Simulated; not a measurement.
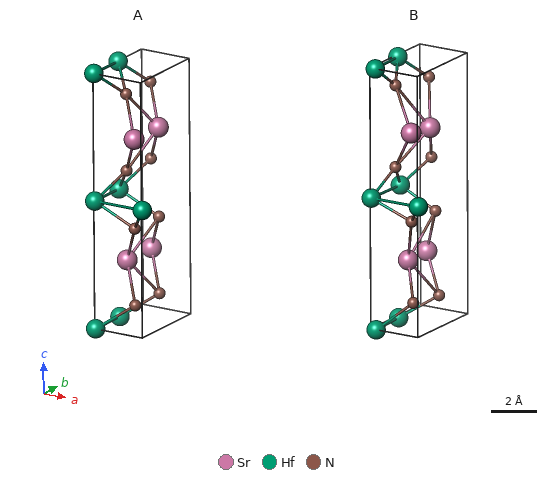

Two geometries of a crystal of SrHfN₂ (built on the KCrO2-194 type type), drawn at one scale. One is the start of a relaxation, the other its converged end. The picture is a ball-and-stick view of the cell of the calculation, seen slightly off an axis.

The calculation used DFT, PBEsol, plane waves, PAW. Set-up: plane-wave cutoff 420 eV; k-point mesh 6 × 6 × 2; occupations fermi dirac; smearing width 0.05 eV; no spin polarisation; cell and atoms relaxed; force threshold 0.01 eV/Å; at most 120 steps.

### Which one is relaxed?

Structure A is the relaxed one. Case: shaken. The largest move relative to the cell is that of an N atom, 0.39 Å roughly along [3 1 0]. By element the largest moves are N 0.39 Å, Sr 0.33 Å, Hf 0.22 Å. The drawn cell changes as follows: a 3.283 → 3.307 Å (+0.7 %), b 6.655 → 6.611 Å (−0.7 %), c 12.004 → 11.733 Å (−2.3 %), α 90.5° → 90.0°, β 89.2° → 90.0°, γ 119.6° → 120.0°; the volume changes by −2.6 %. Some distances before and after: N–Sr 3.054 → 2.597 Å, Hf–N 2.682 → 2.240 Å, Hf–Sr 3.900 → 3.499 Å, N–Sr 2.996 → 2.598 Å. Among the angles between lasting bonds that change: Hf–N–Hf 112.7° → 95.1°, Sr–N–Hf 109.5° → 92.4°, Sr–N–Hf 152.5° → 168.8°. The space group (tolerance 0.01 Å) goes from P1 (No. 1) to P6_3/mmc (No. 194). Over 6 accepted moves (8 points after the start) the energy falls by 3.966 eV per cell of the calculation. The largest force component goes from 4.6 to 0.00044 eV/Å. The pressure goes from 5.40 to 0.00 GPa. The SCF was repeated twice at an unchanged geometry on a basis and grid sized afresh for the cell, which shifted the energy by 11.1 meV per cell of the calculation at most. The run took 61 s on 1 × NVIDIA H100 80GB HBM3 with 2 threads of AMD EPYC 7R13 Processor (Zen 3) (shared host), peak memory 1.4 GiB.
